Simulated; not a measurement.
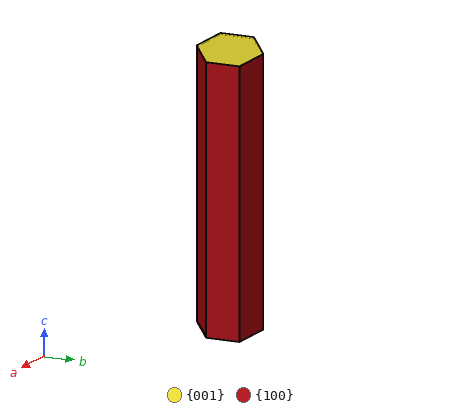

C, space group P6/mmm (No. 191), a = 7.983 Å, b = 7.983 Å, c = 1.288 Å, α = 90.00°, β = 90.00°, γ = 120.00°. Crystal habit computed by the BFDH rule (growth rate of a face proportional to 1/d, systematic absences taken into account). This is a geometric estimate, not an energy calculation. The structure is the input geometry of an electronic-structure calculation and need not be at equilibrium. It was generated, so it need not be a known form of this composition. Forms under 0.4 % of the area are left out.

### Which form makes up most of the surface, and how much?

{100}, with 6 faces and about 91 % of the area; its spacing is d = 6.914 Å.

### How many faces does the whole crystal have, by form?

8 faces: 6 of {100} and 2 of {001}.

The calculation behind this (3 atoms in its input) took 1.3 s of wall time on 2 threads of Intel Xeon 6975P-C (Granite Rapids). The host was shared, and the program was a development build.
